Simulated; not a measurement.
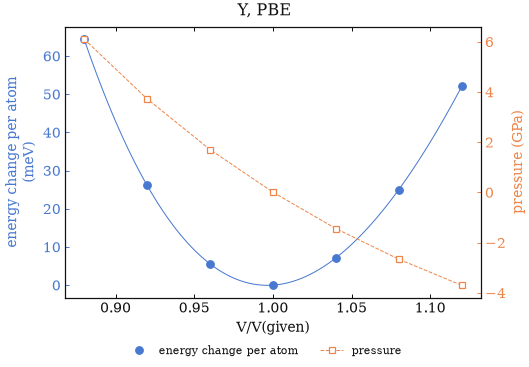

The plot gives the computed energy change per atom and pressure against V/V(given) for Y, space group P6/mmm (No. 191).

Cell as given: a = 5.652 Å, b = 5.652 Å, c = 3.529 Å, α = 90.00°, β = 90.00°, γ = 120.00°; 3 atoms.

Computed with an electronic-structure code: plane-wave DFT, scalar-relativistic PAW made under PBE with cores redone for the functional, no dispersion; the given relaxed cell is scaled uniformly, energy at zero smearing counts from the unscaled cell, pressure at the given Fermi-Dirac smearing is positive in compression. Level: PBE, no spin polarisation.

| setting | value |
| --- | --- |
| wave cutoff | 420 eV |
| smearing width | 0.1 eV |
| k mesh | 7×7×10 |

V(given) is 32.55 Å³/atom.

Question: What equilibrium volume and bulk modulus follow from the curve?

Answer: A third-order Birch–Murnaghan fit gives V0 = 32.43 Å³/atom, B0 = 39.4 GPa and B′ = 3.1.

Question: Read off the course of the pressure.

Answer: It falls from 6.11 GPa at V/V(given) 0.88 to −3.70 GPa at 1.12, and changes sign near 1.00.

The computed values:

| V/V(given) | energy change per atom (meV) | pressure (GPa) |
| --- | --- | --- |
| 0.88 | 64.46 | 6.11 |
| 0.92 | 26.16 | 3.73 |
| 0.96 | 5.58 | 1.71 |
| 1.00 | 0.00 | 0.01 |
| 1.04 | 7.13 | −1.44 |
| 1.08 | 25.03 | −2.66 |
| 1.12 | 52.05 | −3.70 |

Run times: 7 timed runs behind this (PBE equation of state; inputs of 3 atoms) took 6.1 to 8.3 s of wall time each (median 6.4 s), on one thread of Intel Xeon Platinum 8259CL (Skylake/Cascade Lake). Launch command: `dft run input.yaml --threads 1 --pin off --max-ram 3584MiB --backend cpu --events-out ev --progress --plain --runs-dir out`. The hosts were shared with other jobs. The program was a development build.
